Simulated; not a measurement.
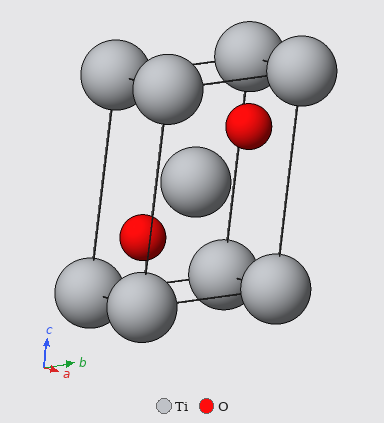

The image is a spheres-only drawing of a crystal, viewed slightly off an axis. The parallelepiped is the cell (the run's own, in a reduced setting).

```xyz
4
Lattice="0.0000 2.2570 -2.2570 -2.2570 2.2570 0.0000 2.2570 4.5139 2.2570" Properties=species:S:1:pos:R:3 pbc="T T T"
Ti    0.0000    0.0000    0.0000
Ti    0.0000    4.5139    0.0000
O     0.0000    6.7709    0.0000
O     0.0000    2.2570    0.0000
```

All computed values are from DFT, PAW plane waves, r2SCAN. Settings: a 500 eV plane-wave basis, k-points about 0.33 Å⁻¹ apart, Fermi-Dirac smearing of 0.1 eV, collinear spins. The state is antiferromagnetic. The pressure of the cell is -21 GPa.

### What are the atomic charges by Bader's partition?

Ti +1.55 e; O -1.55 e.

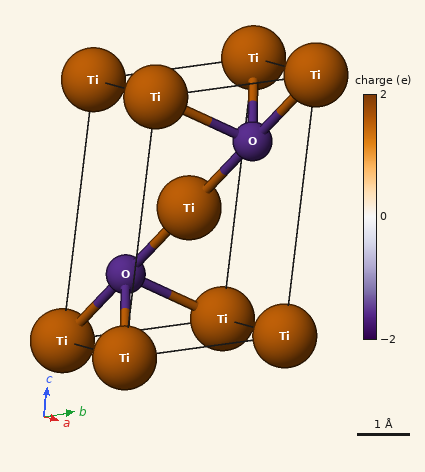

The atoms coloured by those charges.

Shown is a generated cell, made by putting these elements into a known structure type (the compound may or may not exist in this form), as it stood before any relaxation. It was run through an electronic-structure code as a DFT input.

At this level of theory the cell isn't at rest (stretched, at -21 GPa), so its distances can differ from those at equilibrium, the more so the softer the solid, and its magnetic state may change on relaxation.

Timing: the run behind this (4 atoms in its input) took 33 s of wall time on one thread (processor not recorded). The program was a development build.
